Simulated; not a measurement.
System: Al₂O₃.

Calculation: relaxed lattice of one prototype by several density functionals, zero stress, symmetry kept, spin-unpolarised plane waves.

prototype A-type La2O3; atoms in cell 5; periodic directions 3.

What does the calculation give for the volume per atom by functional? The cases: PBEsol; LDA; r2SCAN; PBE.

The least value, 9.245 Å³, is that of LDA, and the largest, 10.880 Å³, that of PBE.

```tsv
functional	volume per atom (Å³)	lattice constant a (Å)	lattice constant c (Å)
PBEsol	9.964	2.870	6.986
LDA	9.245	2.850	6.574
r2SCAN	9.709	2.864	6.833
PBE	10.880	2.888	7.530
```

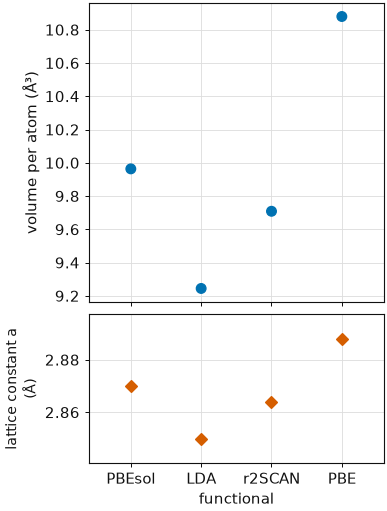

Cost: 4 timed runs behind this (inputs of 5 atoms) needed 16 to 50 s of wall time each, on 2 threads of AMD EPYC 7R13 (Zen 3). The hosts were shared, and the program was a development build.
